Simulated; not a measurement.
System: Al2In3As5.

Input file:

```
crystal:
  lattice:
    - [-2.117898237, 2.117898237, 15.0358011772]
    - [2.117898237, -2.117898237, 15.0358011772]
    - [2.117898237, 2.117898237, -15.0358011772]
  atoms:
    - { symbol: Al, position: [0.704443861, 0.704443861, 0.0] }
    - { symbol: Al, position: [0.295556139, 0.295556139, 0.0] }
    - { symbol: In, position: [0.106073543, 0.106073543, 0.0] }
    - { symbol: In, position: [0.5, 0.5, 0.0] }
    - { symbol: In, position: [0.893926457, 0.893926457, 0.0] }
    - { symbol: As, position: [0.1596189923, 0.6596189923, 0.5] }
    - { symbol: As, position: [0.5530567344, 0.0530567344, 0.5] }
    - { symbol: As, position: [0.9469432656, 0.4469432656, 0.5] }
    - { symbol: As, position: [0.3403810077, 0.8403810077, 0.5] }
    - { symbol: As, position: [0.75, 0.25, 0.5] }
basis:
  ecutwfc: 420
kpoints:
  mp_grid: { grid: [12, 12, 12] }
  band_path:
    path:
      - [[0.0, 0.0, 0.0], [0.0, 0.0, 0.5], [0.25, 0.25, 0.25], [0.0, 0.5, 0.0], [0.0, 0.0, 0.0], [0.5, 0.5, -0.5], [0.25496018, 0.74503982, -0.25496018]]
      - [[-0.25496018, 0.25496018, 0.25496018], [0.0, 0.0, 0.0]]
      - [[0.0, 0.0, 0.5], [-0.00992035, 0.00992035, 0.5]]
      - [[0.5, 0.5, -0.00992035], [0.5, 0.5, -0.5]]
    npoints: 14
hamiltonian:
  xc: pbe
scf:
  occupations: { method: gaussian, width: 0.01 }
  n_extra_bands: 25
output:
  forces: true
  stress: true
  eigenvalues: true
  populations: true
  dos: { projected: true, de: 0.02, nscf_kmesh: { grid: [15, 15, 15] } }
  bader: true
  write_density: true
  write_potential: true
  elf: true
  volumetric_format: npy
```

Launched as:

```sh
dft run input.yaml --threads 4 --pin off --max-ram 8192MiB --backend cpu --events-out ev --progress --plain --runs-dir out
```

Below, planes, directions and counts refer to the conventional cell (a = 4.24 Å, b = 4.24 Å, c = 30.07 Å, α = 90.00°, β = 90.00°, γ = 90.00°).

Space group I-4m2; a structure generated by program, which may or may not match a known phase.

The calculation used DFT PBE, scalar-relativistic, plane waves, PAW.

Question: What will maps of the valence pseudo-density and electron localisation function show?

Answer: Al–As (2.52 Å): ρ is about 0.44 e/Å³ halfway; the ELF peaks at about 0.90 between the atoms (a shared electron pair).
In–As (2.65 Å): ρ is about 0.4 e/Å³ halfway; the ELF peaks at about 0.75 between the atoms.
Bader's partition of the density gives Al +1.90, In +0.74 and As −1.88 to −0.74 e.

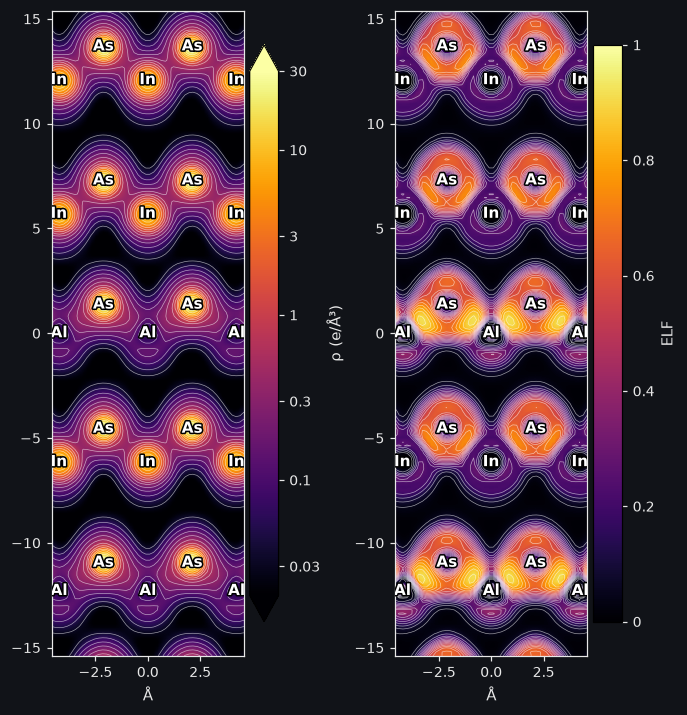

Computed valence pseudo-density and electron localisation function on the (010) plane of the conventional cell, in this order. 

Time and hardware: the PBE single point behind this (10 atoms in its input) needed 10 min (wall time) on 4 threads of Intel Xeon at 2.5 GHz (Skylake/Cascade Lake), with a peak memory of 4.3 GiB. The host was shared with other jobs. The program was a development build.
